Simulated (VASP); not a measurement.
**Geometry relaxation, with input and output: SnSe (part 1 of 2)**

The run: geometry relaxation of SnSe (2 atoms in the cell). Method and program: Kohn-Sham DFT of a periodic cell, PBEsol, VASP PAW PBE potentials, recommended, no spin polarisation (VASP 6.6.1).

The structure was built on a prototype by a generator; it need not be a known phase.

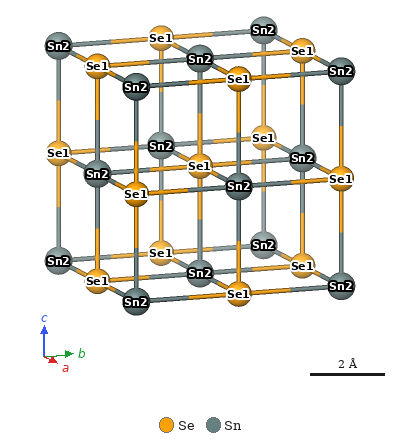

Fig. 1: The starting structure (ball-and-stick view of the cell 4 times as large as that of the calculation, set on its symmetry axes, seen slightly off an axis; atoms are numbered from 1 in the order of the input).

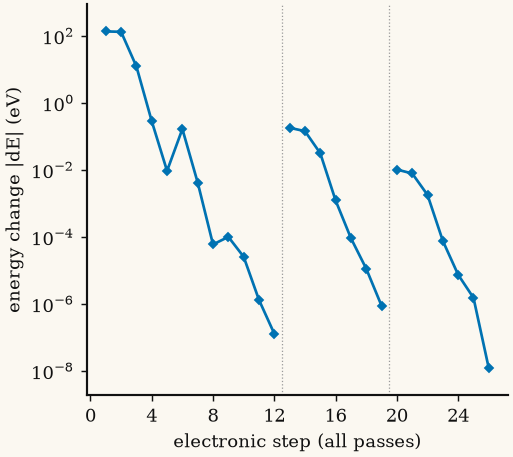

Fig. 2: Convergence of the self-consistent field: energy change |dE| against the electronic step. Each stretch between dotted lines is the SCF of one geometry step of a relaxation. The 3 ionic steps take 7 to 12 electronic steps each. The density is held fixed in the first few steps, and dE rises again when its update begins.

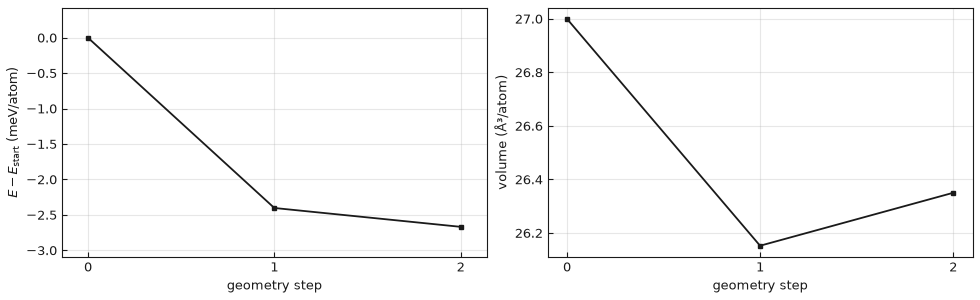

Fig. 3: Progress of the relaxation, step by step (steps are counted from 0).

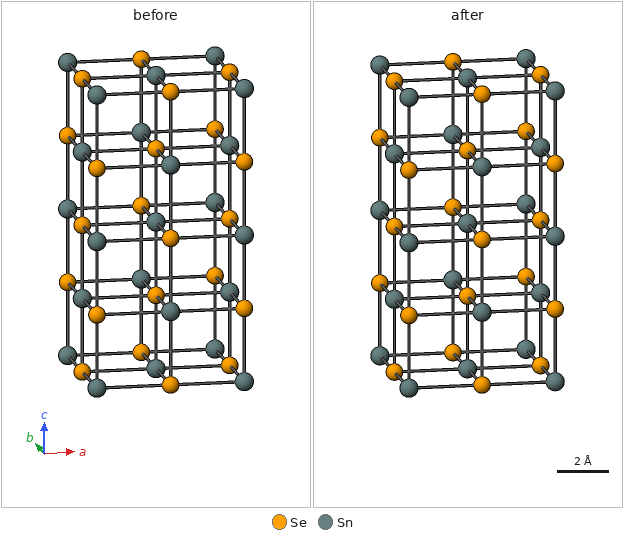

Fig. 4: Before (left) and after (right) the relaxation, at one scale (ball-and-stick view of the cell 4 times as large as that of the calculation, set on its symmetry axes, repeated 1 × 1 × 2, seen slightly off an axis). No atom moves by more than 0.005 Å relative to the cell. The drawn cell changes as follows: a = b = c 6.000 → 5.951 Å (−0.8 %); the volume changes by −2.4 %. Distances before and after: Se1–Sn2 3.000 → 2.976 Å. The space group stays Fm-3m (No. 225). After 2 geometry steps the energy has fallen by 2.7 meV per atom. All forces vanish by symmetry, so only the cell relaxes. (Atoms are counted from 1 in the order of the input.)

These pictures come from the run below.

INCAR
```
  ALGO = Normal
  EDIFF = 1E-6
  EDIFFG = -0.01
  ENCUT = 600
  GGA = PS
  IBRION = 2
  ISIF = 3
  ISMEAR = 0
  LASPH = True
  LCHARG = False
  LREAL = False
  LWAVE = False
  NELM = 60
  NSW = 60
  PREC = Accurate
  SIGMA = 0.03
```

KPOINTS
```
k-points
0
Gamma
  10 10 10
```

POSCAR
```
SnSe
1.0
    0.0000000000      3.0000000000      3.0000000000
    3.0000000000      0.0000000000      3.0000000000
    3.0000000000      3.0000000000      0.0000000000
Se Sn
1 1
Direct
    0.5000000000      0.5000000000      0.5000000000
    0.0000000000      0.0000000000      0.0000000000
```

Launch command:
```bash
cat potpaw_PBE.64/Se/POTCAR potpaw_PBE.64/Sn_d/POTCAR > POTCAR
mpirun -np 1 vasp_std > vasp.out
```

OSZICAR
```
N       E                     dE             d eps       ncg     rms          rms(c)
DAV:   1     0.135092706201E+03    0.13509E+03   -0.10928E+04  1322   0.195E+03
DAV:   2     0.331111111717E+01   -0.13178E+03   -0.12937E+03  1412   0.409E+02
DAV:   3    -0.884958646912E+01   -0.12161E+02   -0.12003E+02  1718   0.106E+02
DAV:   4    -0.913266933275E+01   -0.28308E+00   -0.28298E+00  1406   0.183E+01
DAV:   5    -0.914192672660E+01   -0.92574E-02   -0.92573E-02  1936   0.317E+00    0.304E+00
DAV:   6    -0.897701410475E+01    0.16491E+00   -0.42666E-01  1856   0.499E+00    0.183E+00
DAV:   7    -0.897286451689E+01    0.41496E-02   -0.69264E-02  1498   0.153E+00    0.853E-01
DAV:   8    -0.897292353586E+01   -0.59019E-04   -0.63538E-03  1526   0.850E-01    0.780E-02
DAV:   9    -0.897282428526E+01    0.99251E-04   -0.90331E-04  1858   0.282E-01    0.464E-02
DAV:  10    -0.897284959087E+01   -0.25306E-04   -0.86314E-05  1406   0.627E-02    0.119E-02
DAV:  11    -0.897285089366E+01   -0.13028E-05   -0.87294E-06  1670   0.302E-02    0.205E-03
DAV:  12    -0.897285102105E+01   -0.12739E-06   -0.67240E-07   820   0.117E-02
   1 F= -.89728510E+01 E0= -.89728510E+01  d E =-.897285E+01
       N       E                     dE             d eps       ncg     rms          rms(c)
DAV:   1    -0.915242225271E+01   -0.17957E+00   -0.38074E+00  1610   0.314E+01    0.235E+00
DAV:   2    -0.901012701099E+01    0.14230E+00   -0.25298E-01  1598   0.877E+00    0.994E-01
DAV:   3    -0.897897367306E+01    0.31153E-01   -0.10352E-01  1604   0.518E+00    0.184E-01
DAV:   4    -0.897775798598E+01    0.12157E-02   -0.41320E-03  1316   0.706E-01    0.566E-02
DAV:   5    -0.897766705856E+01    0.90927E-04   -0.23168E-04  1972   0.168E-01    0.319E-02
DAV:   6    -0.897765593074E+01    0.11128E-04   -0.30054E-05  1388   0.786E-02    0.571E-03
DAV:   7    -0.897765505972E+01    0.87102E-06   -0.31811E-06  1352   0.285E-02
   2 F= -.89776551E+01 E0= -.89776551E+01  d E =-.480404E-02
       N       E                     dE             d eps       ncg     rms          rms(c)
DAV:   1    -0.898781250674E+01   -0.10157E-01   -0.21845E-01  1616   0.792E+00    0.546E-01
DAV:   2    -0.898004549742E+01    0.77670E-02   -0.13517E-02  1598   0.200E+00    0.235E-01
DAV:   3    -0.897827095591E+01    0.17745E-02   -0.59516E-03  1612   0.124E+00    0.400E-02
DAV:   4    -0.897819583714E+01    0.75119E-04   -0.24063E-04  1316   0.176E-01    0.130E-02
DAV:   5    -0.897818849588E+01    0.73413E-05   -0.16068E-05  1950   0.484E-02    0.723E-03
DAV:   6    -0.897818699134E+01    0.15045E-05   -0.20610E-06   734   0.238E-02    0.116E-03
DAV:   7    -0.897818697957E+01    0.11767E-07   -0.56078E-07   658   0.121E-02
   3 F= -.89781870E+01 E0= -.89781870E+01  d E =-.533596E-02
```

Parts of OUTCAR
```
EDIFF = 1E-6
   EDIFFG = -0.01
   ENCUT = 600
   GGA = PS
   IBRION = 2
   ISIF = 3
   ISMEAR = 0
   LASPH = True
   LREAL = False
   NELM = 60
   NSW = 60
   PREC = Accurate

 ion  position               nearest neighbor table
   1  0.500  0.500  0.500-   2 3.00   2 3.00   2 3.00   2 3.00   2 3.00   2 3.00
   2  0.000  0.000  0.000-   1 3.00   1 3.00   1 3.00   1 3.00   1 3.00   1 3.00

  LATTYP: Found a face centered cubic cell.
 ALAT       =     6.0000000000

  Lattice vectors:

 A1 = (   0.0000000000,   3.0000000000,   3.0000000000)
 A2 = (   3.0000000000,   0.0000000000,   3.0000000000)
 A3 = (   3.0000000000,   3.0000000000,   0.0000000000)

Analysis of symmetry for initial positions (statically):
=====================================================================
 Subroutine PRICEL returns:
 Original cell was already a primitive cell.

 Routine SETGRP: Setting up the symmetry group for a
 face centered cubic supercell.

 Subroutine GETGRP returns: Found 48 space group operations
 (whereof 48 operations were pure point group operations)
 out of a pool of 48 trial point group operations.

The static configuration has the point symmetry O_h .

Analysis of symmetry for dynamics (positions and initial velocities):
=====================================================================
 Subroutine PRICEL returns:
 Original cell was already a primitive cell.

 Routine SETGRP: Setting up the symmetry group for a
 face centered cubic supercell.

 Subroutine GETGRP returns: Found 48 space group operations
 (whereof 48 operations were pure point group operations)
 out of a pool of 48 trial point group operations.

The dynamic configuration has the point symmetry O_h .

 Subroutine INISYM returns: Found 48 space group operations
 (whereof 48 operations are pure point group operations),
 and found     1 'primitive' translations

----------------------------------------------------------------------------------------

                                     Primitive cell

  volume of cell :      54.0000

  direct lattice vectors                    reciprocal lattice vectors
     0.000000000  3.000000000  3.000000000    -0.166666667  0.166666667  0.166666667
     3.000000000  0.000000000  3.000000000     0.166666667 -0.166666667  0.166666667
     3.000000000  3.000000000  0.000000000     0.166666667  0.166666667 -0.166666667

  length of vectors
     4.242640687  4.242640687  4.242640687     0.288675135  0.288675135  0.288675135

  position of ions in fractional coordinates (direct lattice)
     0.500000000  0.500000000  0.500000000
     0.000000000  0.000000000  0.000000000

  ion indices of the primitive-cell ions
   primitive index   ion index
                 1           1
                 2           2

----------------------------------------------------------------------------------------

 KPOINTS: k-points

Automatic generation of k-mesh.
 Grid dimensions read from file:
 generate k-points for:   10   10   10

 Generating k-lattice:

  Cartesian coordinates                     Fractional coordinates (reciprocal lattice)
    -0.016666667  0.016666667  0.016666667     0.100000000  0.000000000  0.000000000
     0.016666667 -0.016666667  0.016666667     0.000000000  0.100000000  0.000000000
     0.016666667  0.016666667 -0.016666667     0.000000000  0.000000000  0.100000000

  Length of vectors
     0.028867513  0.028867513  0.028867513

  Shift w.r.t. Gamma in fractional coordinates (k-lattice)
     0.000000000  0.000000000  0.000000000

 Subroutine IBZKPT returns following result:
 ===========================================

 Found     47 irreducible k-points:

 Following reciprocal coordinates:
            Coordinates               Weight
  0.000000  0.000000  0.000000      1.000000
  0.100000  0.000000  0.000000      8.000000
  0.200000  0.000000  0.000000      8.000000
  0.300000  0.000000  0.000000      8.000000
  0.400000  0.000000  0.000000      8.000000
  0.500000  0.000000  0.000000      4.000000
  0.100000  0.100000  0.000000      6.000000
  0.200000  0.100000  0.000000     24.000000
  0.300000  0.100000  0.000000     24.000000
  0.400000  0.100000  0.000000     24.000000
  0.500000  0.100000  0.000000     24.000000
 -0.400000  0.100000  0.000000     24.000000
 -0.300000  0.100000  0.000000     24.000000
 -0.200000  0.100000  0.000000     24.000000
 -0.100000  0.100000  0.000000     12.000000
  0.200000  0.200000  0.000000      6.000000
  0.300000  0.200000  0.000000     24.000000
  0.400000  0.200000  0.000000     24.000000
  0.500000  0.200000  0.000000     24.000000
 -0.400000  0.200000  0.000000     24.000000
 -0.300000  0.200000  0.000000     24.000000
 -0.200000  0.200000  0.000000     12.000000
  0.300000  0.300000  0.000000      6.000000
  0.400000  0.300000  0.000000     24.000000
 [... further k-points ...]
   k-points           NKPTS =     47   k-points in BZ     NKDIM =     47   number of bands    NBANDS=     14
   number of dos      NEDOS =    301   number of ions     NIONS =      2
   total plane-waves  NPLWV =  46656
   dimension x,y,z NGX =    36 NGY =   36 NGZ =   36
   dimension x,y,z NGXF=    72 NGYF=   72 NGZF=   72
   ions per type =               1   1
   NGX,Y,Z   is equivalent  to a cutoff of  14.11, 14.11, 14.11 a.u.
   NGXF,Y,Z  is equivalent  to a cutoff of  28.21, 28.21, 28.21 a.u.
 SYSTEM =  unknown system
   PREC   = accura    normal or accurate (medium, high low for compatibility)
   ISTART =      0    job   : 0-new  1-cont  2-samecut
   ICHARG =      2    charge: 1-file 2-atom 10-const
   ISPIN  =      1    spin polarized calculation?
   LNONCOLLINEAR =      F non collinear calculations
   LSORBIT =      F    spin-orbit coupling
   LASPH  =      T    aspherical Exc in radial PAW
   ENCUT  =  600.0 eV  44.10 Ry    6.64 a.u.   8.47  8.47  8.47*2*pi/ulx,y,z
   NELM   =     60;   NELMIN=  2; NELMDL= -5     # of ELM steps
   EDIFF  = 0.1E-05   stopping-criterion for ELM
   LREAL  =      F    real-space projection
   EDIFFG = -.1E-01   stopping-criterion for IOM
   NSW    =     60    number of steps for IOM
   IBRION =      2    ionic relax: 0-MD 1-quasi-New 2-CG
   NFREE  =      1    steps in history (QN), initial steepest desc. (CG)
   ISIF   =      3    stress and relaxation
   ISYM   =      2    0-nonsym 1-usesym 2-fastsym
   POTIM  = 0.5000    time-step for ionic-motion
   TEBEG  =    0.0;   TEEND  =   0.0 temperature during run
   PSTRESS=    0.0 pullay stress
   NELECT =      20.0000    total number of electrons
   NUPDOWN=      -1.0000    fix difference up-down
   EMIN   =  10.00;   EMAX   =-10.00  energy-range for DOS
   EFERMI =   0.00;   METHOD = LEGACY
   ISMEAR =     0;   SIGMA  =   0.03  broadening in eV -4-tet -1-fermi 0-gaus
   EFERMI_NEDOS =   21; number of points for ismear=-14 and -15
   IALGO  =     38    algorithm
   IMIX   =      4    mixing-type and parameters
     AMIX     =   0.40;   BMIX     =  1.00
     AMIX_MAG =   1.60;   BMIX_MAG =  1.00
  volume/ion in A,a.u.               =      27.00       182.20
  Fermi-wavevector in a.u.,A,eV,Ry     =   1.175674  2.221702 18.806100  1.382209
  Thomas-Fermi vector in A             =   2.312051
   LORBIT       =      0    0 simple, 1 ext, 2 COOP (PROOUT), +10 PAW based schemes
   GGA     = PS    functional components
   LHFCALC =     F    Hartree Fock is set to
   AEXX    =    0.0000 exact exchange contribution
   IVDW    =     0    specifies the selected vdW correction
   LEPSILON=     F    determine dielectric tensor
   LRPA    =     F    only Hartree local field effects (RPA)
 conjugate gradient relaxation of ions
 non-spin polarized calculation
 Gauss-broadening in eV      SIGMA  =   0.03
  energy-cutoff  :      600.00
  volume of cell :       54.00
```

Time and hardware: the PBEsol cell relaxation behind this (2 atoms in its input) took 56 s (wall time) on one MPI rank of AMD EPYC 9R45 (Zen 5). The host was shared, so the time is rough.
